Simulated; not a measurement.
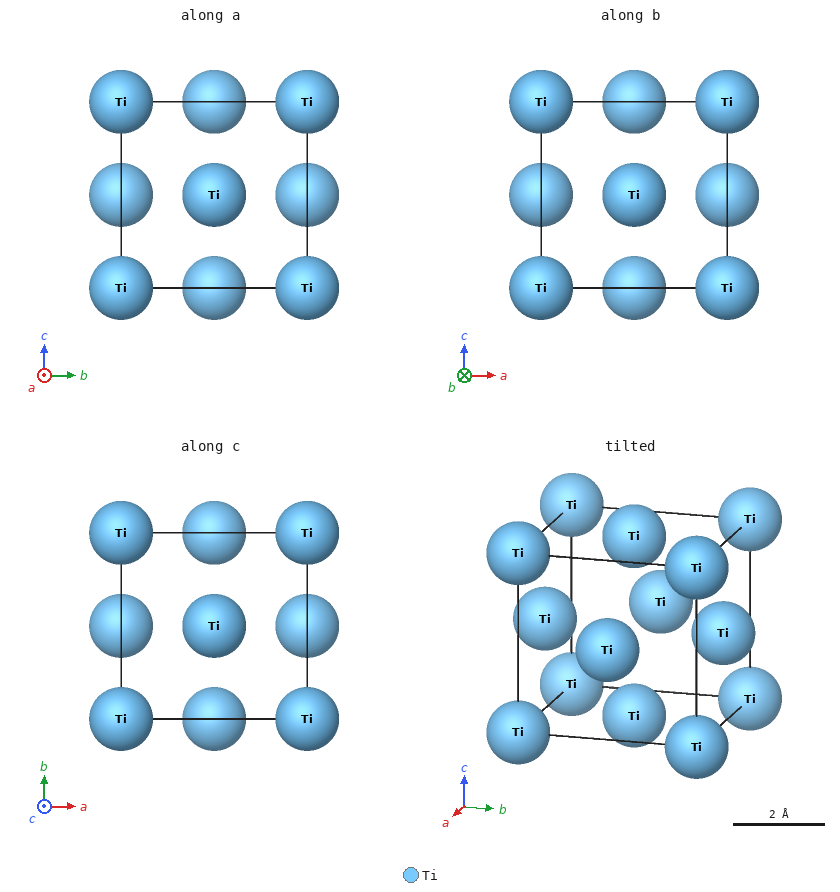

Drawn in the spheres-only manner and seen along the a axis, along the b axis, along the c axis and slightly off an axis. Atoms at the boundary of the conventional unit cell (the box) are drawn once for each face, edge or corner they touch.

Lattice parameters: a = 4.112 Å, b = 4.112 Å, c = 4.112 Å, α = 90.00°, β = 90.00°, γ = 90.00°. Put a along x and b in the xy plane.

> Convert the drawing into a POSCAR file.

```
Ti
1.0
     4.112    0.000    0.000
     0.000    4.112    0.000
     0.000    0.000    4.112
Ti
4
Direct
  0.0000 0.0000 0.0000
  0.0000 0.5000 0.5000
  0.5000 0.0000 0.5000
  0.5000 0.5000 0.0000
```

The initial geometry was a structure type filled with this element by a generator (whether the element takes this form wasn't checked). The geometry is the end of a relaxation with DFT PBE, scalar-relativistic, plane waves, PAW.

The PBE cell relaxation behind this took 16 s of wall time on one thread (processor not recorded). The program was a development build.
